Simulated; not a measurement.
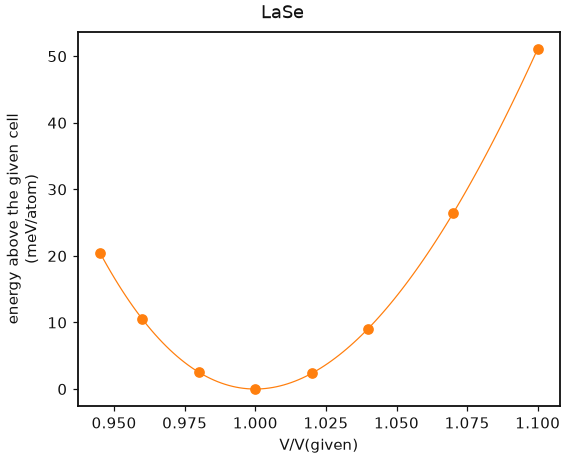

The figure shows the energy above the given cell against V/V(given) for LaSe, space group Fm-3m (No. 225) (cell built by us, not taken from a database).

The given structure:
```xyz
2
Lattice="0.0000 3.0531 3.0531 3.0531 0.0000 3.0531 3.0531 3.0531 0.0000" Properties=species:S:1:pos:R:3 pbc="T T T"
La    3.0531    3.0531    3.0531
Se    0.0000    0.0000    0.0000
```

How it was computed, with an electronic-structure code: plane-wave density functional theory, PAW datasets, Gaussian smearing 0.05 eV: equation of state, the given cell scaled in volume with shape and atoms relaxed at each volume (as far as symmetry leaves them free); third-order Birch-Murnaghan fit. Level: PBE, no spin polarisation.

```csv
setting,value
PAW set,soft_2
wave cutoff,420 eV
k mesh,10×10×10
symmetry use,detected
```

V(given) is 28.46 Å³/atom.

This calculation gives: equilibrium volume 28.46 Å³/atom and bulk modulus 68.7 GPa.

Now Se is replaced by As on all its sites, which gives LaAs in the same structure. Predict the effect.

The equilibrium volume rises from 28.46 to 29.72 Å³/atom (+4.4 %) and the bulk modulus falls from 68.7 to 64.9 GPa (−5.5 %).

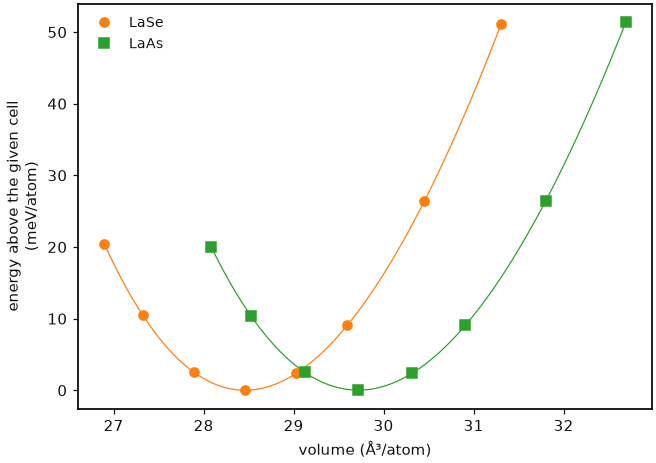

The two results together.

V0 and the bulk modulus come from third-order Birch–Murnaghan fits.

Time and hardware: 16 of the runs behind this (PBE single point; inputs of 2 atoms) took 0.96 to 15 s of wall time each (median 2.7 s), on 2 threads of Arm Neoverse N1 or Intel Xeon Platinum 8488C (Sapphire Rapids). Launch command: `dft run input.yaml --threads 2 --pin off --max-ram 3072MiB --backend cpu --events-out ev --progress --plain --runs-dir out`. The hosts were shared, and the program was a development build.
